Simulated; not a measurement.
**MgTe: density, localisation and related maps**

The calculation's input:

```
crystal:
  lattice:
    - [0.0, 3.219428833, 3.219428833]
    - [3.219428833, 0.0, 3.219428833]
    - [3.219428833, 3.219428833, 0.0]
  atoms:
    - { symbol: Mg, position: [0.0, 0.0, 0.0] }
    - { symbol: Te, position: [0.25, 0.25, 0.25] }
basis:
  ecutwfc: 420
kpoints:
  mp_grid: { grid: [8, 8, 8] }
  band_path:
    path:
      - [0.0, 0.0, 0.0]
      - [-0.5, -0.5, 0.0]
      - [-0.375, -0.375, 0.25]
      - [-0.375, 0.0, 0.375]
      - [0.0, 0.0, 0.5]
      - [-0.5, -0.25, 0.25]
    npoints: 1
hamiltonian:
  xc: pbesol
scf:
  occupations: { method: gaussian, width: 0.02 }
  n_extra_bands: 4
output:
  forces: true
  stress: true
  eigenvalues: true
  write_density: true
  write_potential: true
  elf: true
  volumetric_format: npy
```

Run with:

```sh
dft run input.yaml --threads 1 --pin off --max-ram 2560MiB --backend cpu --events-out ev --progress --plain --runs-dir out
```

Below, planes, directions and counts refer to the conventional cell (a = 6.44 Å, b = 6.44 Å, c = 6.44 Å, α = 90.00°, β = 90.00°, γ = 90.00°).

Space group F-43m; a generated structure, not necessarily the stable one.

Level of theory: DFT PBEsol, scalar-relativistic, plane waves, PAW.

The density is the valence pseudo-density of a PAW calculation; it isn't the true density close to the nuclei.

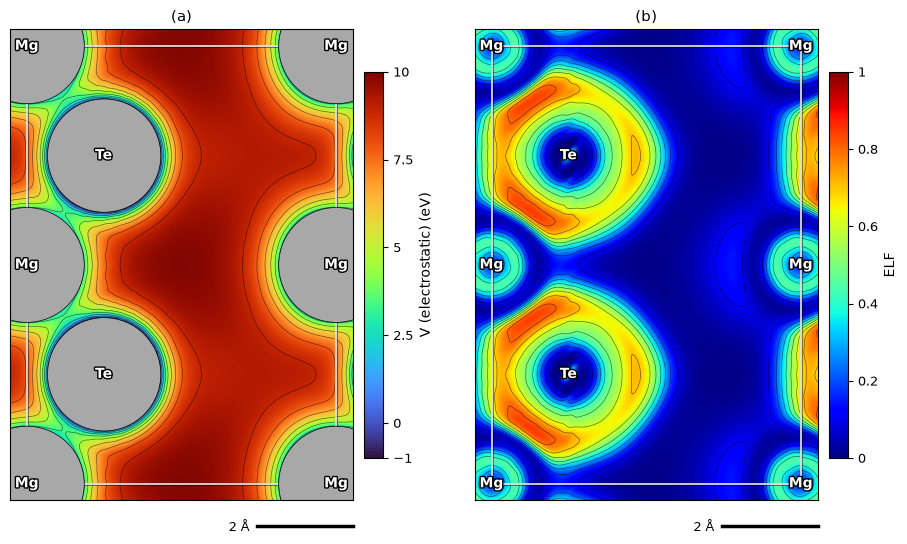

Figure 1. (a) electrostatic potential energy of an electron; (b) ELF on the (110) plane of the conventional cell. Grey discs cover the atomic cores in the potential map.

**What does the map show?**

The plane passes through Mg and Te nuclei.
Mg–Te (2.79 Å): the ELF peaks at about 0.85 in the valence shell of Te, 1.4 Å from its nucleus, and is about 0.85 at the midpoint.
Outside the cores the potential energy rises away from the atoms and is highest about 2.8 Å from the nearest atoms; its zero is arbitrary.

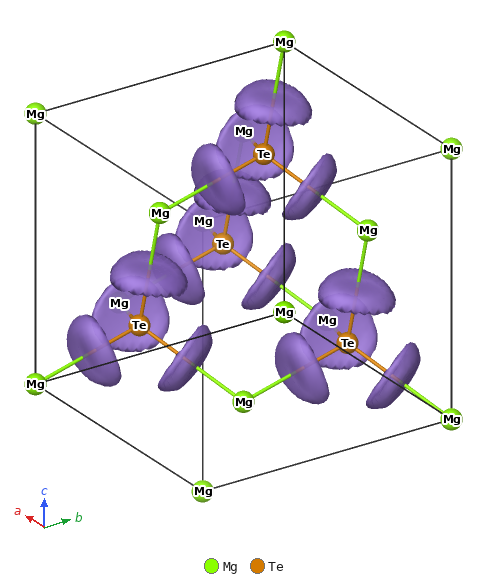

Figure 2. Isosurface of the electron localisation function at 0.75 (purple), seen at an oblique angle. Core shells and regions of very low density are left out. Sticks mark near contacts.

**Identify the bonds, lone pairs and shells in this picture.**

The surface consists of 16 lobes of the valence shell of Te pointing towards Mg (polar bonds), counted in one cell of 8 atoms. Regions shared between cells count once.

**Metal or insulator at this level of theory?**

It is gapped, with a Kohn–Sham gap of 2.3 eV at the computed k-points (the band edges may lie off the mesh, which would make the gap smaller).

Run time: the run behind this (2 atoms in its input) took 3.5 s of wall time on one thread of Arm Neoverse V2, with a peak memory of 0.33 GiB. The host was shared, so the time is rough. The program was a development build.
